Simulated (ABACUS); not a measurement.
**Single-point calculation of Si**

The run: single-point calculation of Si (Pm-3m, 1 atom in the cell). Method and program: Kohn-Sham DFT of a periodic cell, PBE, PseudoDojo NC SR 0.4.1 PBE standard, no spin polarisation (ABACUS 3.10.1).

The structure was built on a prototype by a generator; it need not be a known phase.

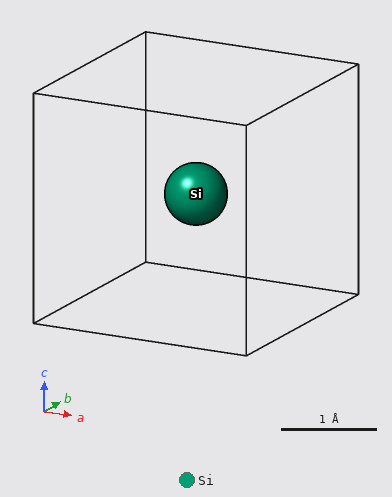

**Figure 1.** The structure as given in the input (ball-and-stick view of the cell of the calculation, seen slightly off an axis). An atom can appear more than once, as a periodic image.

The input
```
INPUT_PARAMETERS
suffix              Si
calculation         scf
basis_type          pw
pseudo_dir          ./
symmetry            1
dft_functional      pbe
ecutwfc             36
pseudo_rcut         7
nspin               1
nbands              6
ks_solver           dav
smearing_method     fd
smearing_sigma      0.00367493
scf_thr             1e-08
scf_nmax            100
mixing_type         broyden
mixing_beta         0.7
cal_force           1
cal_stress          1
kpar                4
```

File STRU
```
ATOMIC_SPECIES
Si 28.0850 Si.upf

LATTICE_CONSTANT
1.8897261246

LATTICE_VECTORS
2.5321100000 0.0000000000 0.0000000000
0.0000000000 2.5321100000 0.0000000000
0.0000000000 0.0000000000 2.5321100000

ATOMIC_POSITIONS
Direct

Si
0.0
1
0.5000000000 0.5000000000 0.5000000000 1 1 1
```

File KPT
```
K_POINTS
0
Gamma
10 10 10 0 0 0
```

Machine: 4 threads of Intel Xeon (Granite Rapids), 32 GiB of memory available, shared host.

Launch command:
```bash
OMP_NUM_THREADS=1 mpirun -np 4 abacus > log
```

Output
```
ABACUS v3.10.1

               Atomic-orbital Based Ab-initio Computation at UStc

 ------------------------------------------------------------------------------------

 READING GENERAL INFORMATION
                           global_out_dir = OUT.Si/
                           global_in_card = INPUT
                               pseudo_dir = ./
                              orbital_dir =
                                    DSIZE = 4
                                    GSIZE = 1

 READING UNITCELL INFORMATION
                                    ntype = 1
                  lattice constant (Bohr) = 1.88973
              lattice constant (Angstrom) = 1

 READING ATOM TYPE 1
                               atom label = Si
                      L=0, number of zeta = 1
                      L=1, number of zeta = 1
                      L=2, number of zeta = 1
             number of atom for this type = 1

                        TOTAL ATOM NUMBER = 1
DIRECT COORDINATES
    atom                   x                   y                   z     mag                  vx                  vy                  vz
taud_Si1            0.5000000000        0.5000000000        0.5000000000  0.0000        0.0000000000        0.0000000000        0.0000000000

                          Volume (Bohr^3) = 109.558
                             Volume (A^3) = 16.2348

 Lattice vectors: (Cartesian coordinate: in unit of a_0)
             +2.53211                  +0                  +0
                   +0            +2.53211                  +0
                   +0                  +0            +2.53211
 Reciprocal vectors: (Cartesian coordinate: in unit of 2 pi/a_0)
            +0.394928                  -0                  +0
                   -0           +0.394928                  -0
                   +0                  -0           +0.394928
 The esolver type has been set to : ksdft_pw

                PAO radial cut off (Bohr) = 7

 Read in pseudopotential file is Si.upf
                     pseudopotential type = NC
          exchange-correlation functional = PBE
                 nonlocal core correction = 1
                        valence electrons = 4
                                     lmax = 2
                           number of zeta = 2
                     number of projectors = 6
                           L of projector = 0
                           L of projector = 0
                           L of projector = 1
                           L of projector = 1
                           L of projector = 2
                           L of projector = 2
     initial pseudo atomic orbital number = 4

 SETUP THE ELECTRONS NUMBER
            electron number of element Si = 4
      total electron number of element Si = 4
            AUTOSET number of electrons:  = 4
                           occupied bands = 2
                                   NBANDS = 6
                                   NLOCAL = 9

 SETUP THE PLANE WAVE BASIS
 energy cutoff for charge/potential (unit:Ry) = 144
            fft grid for charge/potential = [ 20, 20, 20 ]
                        fft grid division = [ 1, 1, 1 ]
        big fft grid for charge/potential = [ 20, 20, 20 ]
                                     nbxx = 8000
                                     nrxx = 8000

 SETUP PLANE WAVES FOR CHARGE/POTENTIAL
                    number of plane waves = 3191
                         number of sticks = 261

 PARALLEL PW FOR CHARGE/POTENTIAL
     PROC   COLUMNS(POT)             PW
        1            261           3191
 --------------- sum -------------------
        1            261           3191
                            number of |g| = 72
                                  max |g| = 12.9453
                                  min |g| = 0

----------- Double Check Mixing Parameters Begin ------------
mixing_type: broyden
mixing_beta: 0.7
mixing_gg0: 1
mixing_gg0_min: 0.1
mixing_ndim: 8
----------- Double Check Mixing Parameters End ------------

 LATTICE VECTORS: (CARTESIAN COORDINATE: IN UNIT OF A0)
             +2.53211                  +0                  +0
                   +0            +2.53211                  +0
                   +0                  +0            +2.53211
                       right hand lattice = 1
                                   NORM_A = 2.53211
                                   NORM_B = 2.53211
                                   NORM_C = 2.53211
                           ALPHA (DEGREE) = 90
                           BETA  (DEGREE) = 90
                           GAMMA (DEGREE) = 90

 The lattice vectors have been changed (STRU_SIMPLE.cif)

(for optimal symmetric configuration:)
                             BRAVAIS TYPE = 1
                     BRAVAIS LATTICE NAME = 01. Cubic P (simple)
                                    ibrav = 1
                                    IBRAV = 1
                                  BRAVAIS = SIMPLE CUBIC
                       LATTICE CONSTANT A = 2.53211
Original cell was already a primitive cell.
                        ROTATION MATRICES = 48
              PURE POINT GROUP OPERATIONS = 48
                   SPACE GROUP OPERATIONS = 48
                              POINT GROUP = O_h
               POINT GROUP IN SPACE GROUP = O_h

 SETUP K-POINTS
                                    nspin = 1
                   Input type of k points = Monkhorst-Pack(Gamma)
                                   nkstot = 1000
                       right hand lattice = 1
(for reciprocal lattice: )
                             BRAVAIS TYPE = 1
                     BRAVAIS LATTICE NAME = 01. Cubic P (simple)
                                    ibrav = 1
                       right hand lattice = 1
(for k-lattice: )
                             BRAVAIS TYPE = 1
                     BRAVAIS LATTICE NAME = 01. Cubic P (simple)
                                    ibrav = 1
                       right hand lattice = 1
                        ROTATION MATRICES = 48
                               nkstot_ibz = 56
K-POINTS REDUCTION ACCORDING TO SYMMETRY
     IBZ    DIRECT_X    DIRECT_Y    DIRECT_Z  WEIGHT  ibz2bz
       1  0.00000000  0.00000000  0.00000000  0.0010       0
       2  0.10000000  0.00000000  0.00000000  0.0060       1
       3  0.20000000  0.00000000  0.00000000  0.0060       2
       4  0.30000000  0.00000000  0.00000000  0.0060       3
       5  0.40000000  0.00000000  0.00000000  0.0060       4
       6  0.50000000  0.00000000  0.00000000  0.0030       5
       7  0.10000000  0.10000000  0.00000000  0.0120      11
       8  0.20000000  0.10000000  0.00000000  0.0240      12
       9  0.30000000  0.10000000  0.00000000  0.0240      13
      10  0.40000000  0.10000000  0.00000000  0.0240      14
      11  0.50000000  0.10000000  0.00000000  0.0120      15
      12  0.20000000  0.20000000  0.00000000  0.0120      22
      13  0.30000000  0.20000000  0.00000000  0.0240      23
      14  0.40000000  0.20000000  0.00000000  0.0240      24
      15  0.50000000  0.20000000  0.00000000  0.0120      25
      16  0.30000000  0.30000000  0.00000000  0.0120      33
      17  0.40000000  0.30000000  0.00000000  0.0240      34
      18  0.50000000  0.30000000  0.00000000  0.0120      35
      19  0.40000000  0.40000000  0.00000000  0.0120      44
      20  0.50000000  0.40000000  0.00000000  0.0120      45
      21  0.50000000  0.50000000  0.00000000  0.0030      55
      22  0.10000000  0.10000000  0.10000000  0.0080     111
      23  0.10000000  0.10000000  0.20000000  0.0240     112
      24  0.30000000  0.10000000  0.10000000  0.0240     113
      25  0.40000000  0.10000000  0.10000000  0.0240     114
      26  0.50000000  0.10000000  0.10000000  0.0120     115
      27  0.20000000  0.20000000  0.10000000  0.0240     122
      28  0.30000000  0.20000000  0.10000000  0.0480     123
      29  0.40000000  0.20000000  0.10000000  0.0480     124
      30  0.50000000  0.20000000  0.10000000  0.0240     125
[... 26 further k points ...]

                               nkstot now = 56
[... K-POINTS DIRECT COORDINATES: 56 rows ...]

           k-point number in this process = 14
       minimum distributed K point number = 14
[... stars of the k points ...]

[... K-POINTS CARTESIAN COORDINATES: 14 rows ...]

[... K-POINTS DIRECT COORDINATES: 14 rows ...]

 SETUP PLANE WAVES FOR WAVE FUNCTIONS
     energy cutoff for wavefunc (unit:Ry) = 36
              fft grid for wave functions = [ 20, 20, 20 ]
                    number of plane waves = 515
                         number of sticks = 81

 PARALLEL PW FOR WAVE FUNCTIONS
     PROC   COLUMNS(POT)             PW
        1             81            515
 --------------- sum -------------------
        1             81            515

 SETUP NONLOCAL PSEUDOPOTENTIALS IN PLANE WAVE BASIS
 Si non-local projectors:
 projector 1 L=0
 projector 2 L=0
 projector 3 L=1
 projector 4 L=1
 projector 5 L=2
 projector 6 L=2
      TOTAL NUMBER OF NONLOCAL PROJECTORS = 18

 Init Non-Local PseudoPotential table :
 Init Non-Local-Pseudopotential done.

                                     npwx = 417

 Make real space PAO into reciprocal space.
       max mesh points in Pseudopotential = 701
     dq(describe PAO in reciprocal space) = 0.01
                                    max q = 724

 number of pseudo atomic orbitals for Si is 2
WARNING: norm of atomic wavefunction # 1 of atomic type Si is 0.999875, renormalized
WARNING: norm of atomic wavefunction # 2 of atomic type Si is 0.996128, renormalized

 -------------------------------------------
 SELF-CONSISTENT
 -------------------------------------------
                                 init_chg = atomic

 PW ALGORITHM --------------- ION=   1  ELEC=   1--------------------------------
 Notice: Threshold on eigenvalues was too large.
 hsover_error=0.04 > DRHO=0.00346092
 Origin diag ethr = 0.01
 New diag ethr = 8.65229e-05

 Density error is 0.00334392636044
                          Error Threshold = 8.65229275746e-05
----------------------------------------------------------
     Energy           Rydberg                 eV
----------------------------------------------------------
 E_KohnSham     -8.4395918864        -114.8265384493
 E_Harris       -8.4260586012        -114.6424086583
 E_Fermi        0.6414771407         8.7277442506
----------------------------------------------------------

 PW ALGORITHM --------------- ION=   1  ELEC=   2--------------------------------

 Density error is 0.000419277405648
                          Error Threshold = 8.35981590111e-05
----------------------------------------------------------
     Energy           Rydberg                 eV
----------------------------------------------------------
 E_KohnSham     -8.4396641159        -114.8275211830
 E_Harris       -8.4345948220        -114.7585499006
 E_Fermi        0.6406070749         8.7159063971
----------------------------------------------------------

 PW ALGORITHM --------------- ION=   1  ELEC=   3--------------------------------

 Density error is 2.14274025705e-06
                          Error Threshold = 1.04819351412e-05
----------------------------------------------------------
     Energy           Rydberg                 eV
----------------------------------------------------------
 E_KohnSham     -8.4396715283        -114.8276220333
 E_Harris       -8.4393934394        -114.8238384391
 E_Fermi        0.6407934046         8.7184415439
----------------------------------------------------------

 PW ALGORITHM --------------- ION=   1  ELEC=   4--------------------------------

 Density error is 2.34844810212e-08
                          Error Threshold = 5.35685064263e-08
----------------------------------------------------------
     Energy           Rydberg                 eV
----------------------------------------------------------
 E_KohnSham     -8.4396721610        -114.8276306411
 E_Harris       -8.4396946990        -114.8279372870
 E_Fermi        0.6410581729         8.7220439012
----------------------------------------------------------

 PW ALGORITHM --------------- ION=   1  ELEC=   5--------------------------------

 Density error is 2.65004330266e-09
                          Error Threshold = 5.8711202553e-10
----------------------------------------------------------
     Energy           Rydberg                 eV
----------------------------------------------------------
 E_KohnSham     -8.4396721681        -114.8276307386
 E_KS(sigma->0) -8.4396253671        -114.8269939782
 E_Harris       -8.4396633830        -114.8275112105
 E_band         1.0318486515         14.0390211340
 E_one_elec     4.0088012802         54.5425395610
 E_Hartree      0.1333515639         1.8143411065
 E_xc           -3.0944141937        -42.1016650058
 E_Ewald        -9.4873172166        -129.0815728793
 E_entropy(-TS) -0.0000936020        -0.0012735209
 E_descf        0.0000000000         0.0000000000
 E_exx          0.0000000000         0.0000000000
 E_Fermi        0.6410259328         8.7216052520
----------------------------------------------------------

 charge density convergence is achieved
 final etot is -114.82763074 eV
 EFERMI = 8.721605252 eV

 STATE ENERGY(eV) AND OCCUPATIONS    NSPIN == 1
 1/14 kpoint (Cartesian) = 0.0000 0.0000 0.0000 (389 pws)
       1       -4.43214     0.00200000
       2        16.1934    2.52365e-68
       3        16.1934    2.52365e-68
       4        16.4077    3.46757e-70
       5        16.4077    3.46757e-70
       6        16.4077    3.46757e-70

 2/14 kpoint (Cartesian) = 0.039493 0.0000 0.0000 (413 pws)
       1       -4.21077      0.0120000
       2        12.8616    1.31834e-38
       3        16.3708    4.35235e-69
       4        16.5904    5.39220e-71
       5        16.5904    5.39220e-71
       6        19.3766        0.00000

 3/14 kpoint (Cartesian) = 0.078986 0.0000 0.0000 (417 pws)
       1       -3.55068      0.0120000
       2        9.51859    1.43448e-09
       3        16.8832    1.54429e-73
       4        17.1326    1.05267e-75
       5        17.1326    1.05267e-75
       6        21.5526        0.00000

 4/14 kpoint (Cartesian) = 0.11848 0.0000 0.0000 (405 pws)
       1       -2.46805      0.0120000
       2        6.45792      0.0120000
       3        17.6446    3.75666e-80
       4        18.0049    2.79011e-83
       5        18.0049    2.79011e-83
       6        23.2000        0.00000

 5/14 kpoint (Cartesian) = 0.15797 0.0000 0.0000 (405 pws)
       1       -1.02461      0.0120000
       2        3.80940      0.0120000
       3        18.4324    5.39970e-87
       4        19.0859        0.00000
       5        19.0859        0.00000
       6        24.3408        0.00000

 6/14 kpoint (Cartesian) = 0.19746 0.0000 0.0000 (402 pws)
       1       0.147109     0.00600000
       2        2.23341     0.00600000
       3        18.8024        0.00000
       4        19.7654        0.00000
       5        19.7654        0.00000
       6        23.2860        0.00000

[... levels at 8 further k points ...]

------------------------------------------------------------------------------------------
 TOTAL-FORCE (eV/Angstrom)
------------------------------------------------------------------------------------------
                       Si1         0.0000000000         0.0000000000         0.0000000000
------------------------------------------------------------------------------------------

----------------------------------------------------------------
 TOTAL-STRESS (KBAR)
----------------------------------------------------------------
         1.9788808675        -0.0000000000         0.0000000000
         0.0000000000         1.9788808675         0.0000000000
         0.0000000000         0.0000000000         1.9788808675
----------------------------------------------------------------
 TOTAL-PRESSURE: 1.978881 KBAR

 --------------------------------------------
 !FINAL_ETOT_IS -114.8276307385920205 eV
 --------------------------------------------
```

Standard output
```
ABACUS v3.10.1

               Atomic-orbital Based Ab-initio Computation at UStc

 UNIFORM GRID DIM        : 20 * 20 * 20
 UNIFORM GRID DIM(BIG)   : 20 * 20 * 20
 ---------------------------------------------------------
 Self-consistent calculations for electrons
 ---------------------------------------------------------
 SPIN    KPOINTS         PROCESSORS  THREADS
 1       56              4           4
 ---------------------------------------------------------
 Use plane wave basis
 ---------------------------------------------------------
 ELEMENT NATOM       XC
 Si      1
 ---------------------------------------------------------
 Initial plane wave basis and FFT box
 ---------------------------------------------------------
 -------------------------------------------
 SELF-CONSISTENT :
 -------------------------------------------
 START CHARGE      : atomic
 ITER       ETOT/eV          EDIFF/eV         DRHO     TIME/s
 DA1     -1.14826538e+02   0.00000000e+00   3.3439e-03   0.07
 DA2     -1.14827521e+02  -9.82733636e-04   4.1928e-04   0.02
 DA3     -1.14827622e+02  -1.00850352e-04   2.1427e-06   0.02
 DA4     -1.14827631e+02  -8.60776723e-06   2.3484e-08   0.03
 DA5     -1.14827631e+02  -9.75135284e-08   2.6500e-09   0.03
----------------------------------------------------------------
 TOTAL-STRESS (KBAR)
----------------------------------------------------------------
         1.9788808675        -0.0000000000         0.0000000000
         0.0000000000         1.9788808675         0.0000000000
         0.0000000000         0.0000000000         1.9788808675
----------------------------------------------------------------
 TOTAL-PRESSURE: 1.978881 KBAR
```

Key numbers

```json
{"quantity": "outcome", "value": "converged"}
{"quantity": "space group (tolerance 0.01 Å)", "value": "Pm-3m (221)"}
{"quantity": "electrons treated", "value": "4"}
{"quantity": "free energy", "value": "−114.8276 eV"}
{"quantity": "Fermi energy", "value": "8.722 eV"}
{"quantity": "gap on the k-point mesh", "value": "none (metallic)"}
{"quantity": "pressure", "value": "0.20 GPa"}
{"quantity": "largest force (length of the vector)", "value": "under 0.001 eV/Å"}
{"quantity": "peak memory", "value": "0.2 GiB"}
```
